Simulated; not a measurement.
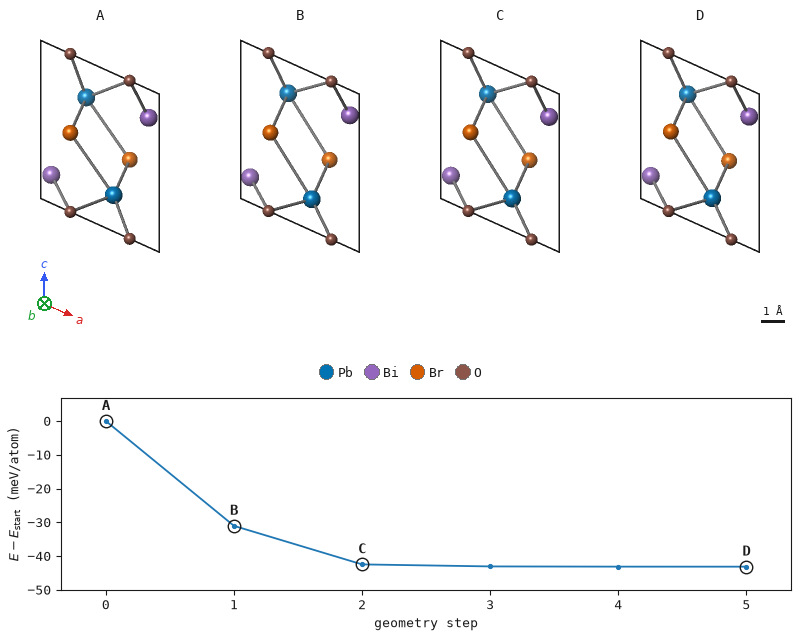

Frames of a relaxation of solid BiPbBrO2 (a generated structure, set up in Cmcm), marked on the history of the run. Style: ball-and-stick. Shown: the cell of the calculation, along the b axis.

The start is a swapped structure.

Computed with an electronic-structure code, DFT, PAW plane waves, PBE. (plane-wave cutoff 420 eV; k-point mesh 4 × 4 × 4; occupations fermi dirac; smearing width 0.1 eV; no spin polarisation; atoms relaxed in a fixed cell; at most 80 steps)

Question: Describe the path.

Answer: Over 5 geometry steps the energy falls by 43.1 meV per atom. Largest force component: 1.7 eV/Å at the start, 0.00081 eV/Å at the end. The largest moves, 0.15 Å, are those of Pb atoms. By element the largest moves are Pb 0.15 Å, O 0.08 Å, Br 0.06 Å, Bi 0.05 Å. The lattice vectors keep their values. Near-neighbour distances that change, for instance: Br–Pb 3.356 → 3.468 Å, Bi–O 2.330 → 2.254 Å, Br–Pb 3.333 → 3.381 Å, O–Pb 2.502 → 2.466 Å. Among the angles between lasting bonds that change: O–Pb–O 108.4° → 115.6°, Pb–O–Pb 109.7° → 103.8°, O–Pb–O 70.3° → 76.2°. The space group stays Cmcm (No. 63). Cost: 94 s on 2 threads of Arm Neoverse V1 (shared host), peak memory 0.64 GiB. From step 0 to 1: Pb atoms move most (0.20 Å), energy −31.0 meV per atom. From step 1 to 2: Bi atoms move most (0.08 Å), energy −11.4 meV per atom. From step 2 to 5: Br atoms move most (0.03 Å), energy −0.7 meV per atom.
